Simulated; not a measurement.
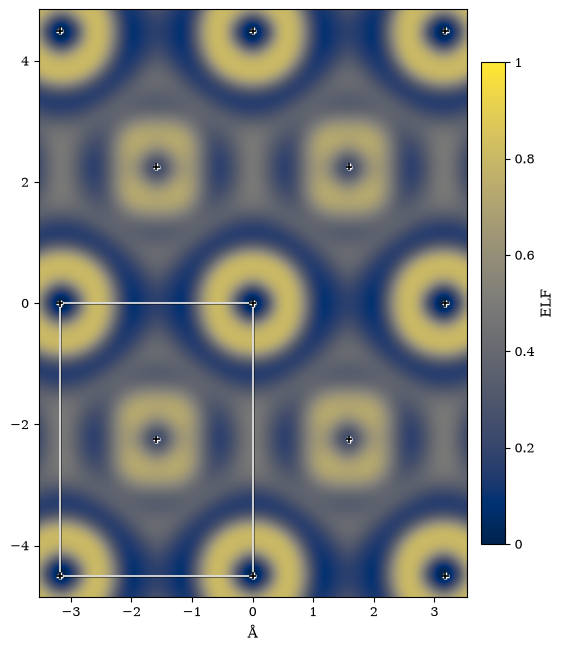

The ELF on a plane through atoms (crosses mark nuclei in the plane).

All numbers below come from DFT PBE, scalar-relativistic, plane waves, PAW.

Candidates:
A. OsCl$_{4}$, a = 4.86 Å, b = 4.86 Å, c = 13.93 Å, α = 90.00°, β = 90.00°, γ = 90.00°. Space group I4/mmm; a generated structure, not necessarily the stable one; spin-polarised.
B. ZrOs, a = 3.18 Å, b = 3.18 Å, c = 3.18 Å, α = 90.00°, β = 90.00°, γ = 90.00°. Space group Pm-3m; a generated structure, not necessarily the stable one; changed on purpose from its base cell (volume × 0.91); computed pressure about 24 GPa in this cell; computed without spin polarisation.
C. BaGa$_{2}$H$_{2}$, a = 4.55 Å, b = 4.55 Å, c = 4.94 Å, α = 90.00°, β = 90.00°, γ = 120.00°. Space group P-3m1; a cell that goes back to a database of computed crystals (as listed there, or changed since), not necessarily the ambient phase; a generated structure, not necessarily the stable one.

**Which candidate gave the map?**

Candidate B: ZrOs on the (101̄) plane of the conventional cell, which holds Zr and Os. Zr–Os (2.75 Å): the ELF is about 0.30 at the midpoint; no shared electron pair shows on this line.

Wall-clock times: PBE cell relaxation (5 atoms), 18 s on 3 threads; PBE single point (2 runs, 2 to 5 atoms), 4.2 s to 3.3 min each on one thread. They ran on Arm Neoverse V2. The times give a sense of scale, and aren't a controlled comparison. The hosts were shared, so the times are rough. The program was a development build.
